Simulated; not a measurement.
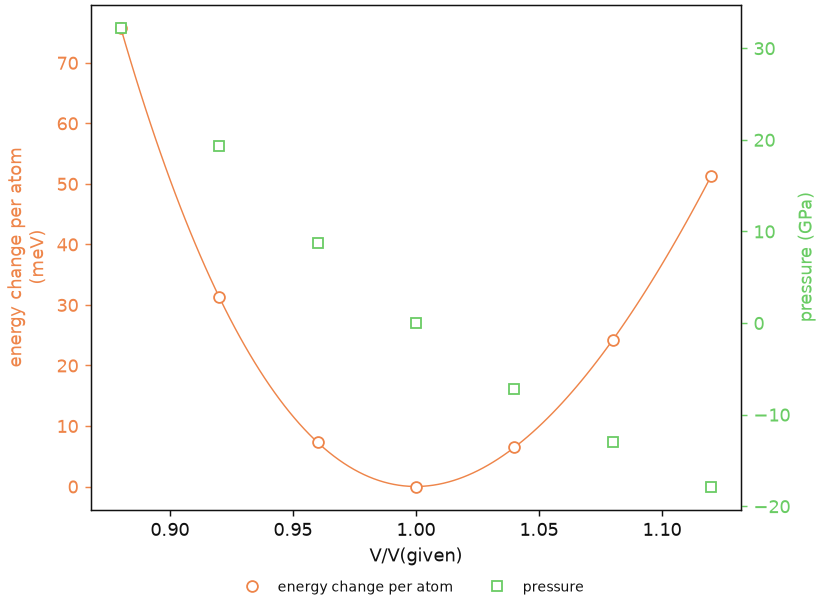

The plot gives the computed energy change per atom and pressure against V/V(given) for B, space group P6/mmm (No. 191).

Structure:
```cif
data_structure
_symmetry_space_group_name_H-M 'P 1'
_symmetry_Int_Tables_number 1
_cell_length_a 2.8861
_cell_length_b 2.8861
_cell_length_c 2.8992
_cell_angle_alpha 90.000
_cell_angle_beta 90.000
_cell_angle_gamma 120.000
_cell_volume 20.91
loop_
_atom_site_label
_atom_site_type_symbol
_atom_site_fract_x
_atom_site_fract_y
_atom_site_fract_z
_atom_site_occupancy
B1 B 0.00000 0.00000 0.00000 1
B2 B 0.33333 0.66667 0.50000 1
B3 B 0.66667 0.33333 0.50000 1
```

Computed with an electronic-structure code: plane-wave DFT, scalar-relativistic PAW made under PBE with cores redone for the functional, no dispersion; the given relaxed cell is scaled uniformly, energy at zero smearing counts from the unscaled cell, pressure at the given Fermi-Dirac smearing is positive in compression. Level: BLYP, no spin polarisation.

wave cutoff 420 eV; smearing width 0.1 eV; k mesh 14×14×12.

V(given) is 6.97 Å³/atom.

**How stiff is the solid, and where is its volume at rest?**

A third-order Birch–Murnaghan fit gives V0 = 6.97 Å³/atom, B0 = 197 GPa and B′ = 3.9.

**Read off the course of the pressure.**

It falls from 32.25 GPa at V/V(given) 0.88 to −17.85 GPa at 1.12, and changes sign near 1.00.

Cost: 7 timed runs behind this (BLYP equation of state; inputs of 3 atoms) needed 0.82 to 1.2 s of wall time each (median 0.85 s), on 2 threads (processor not recorded). The program was a development build.
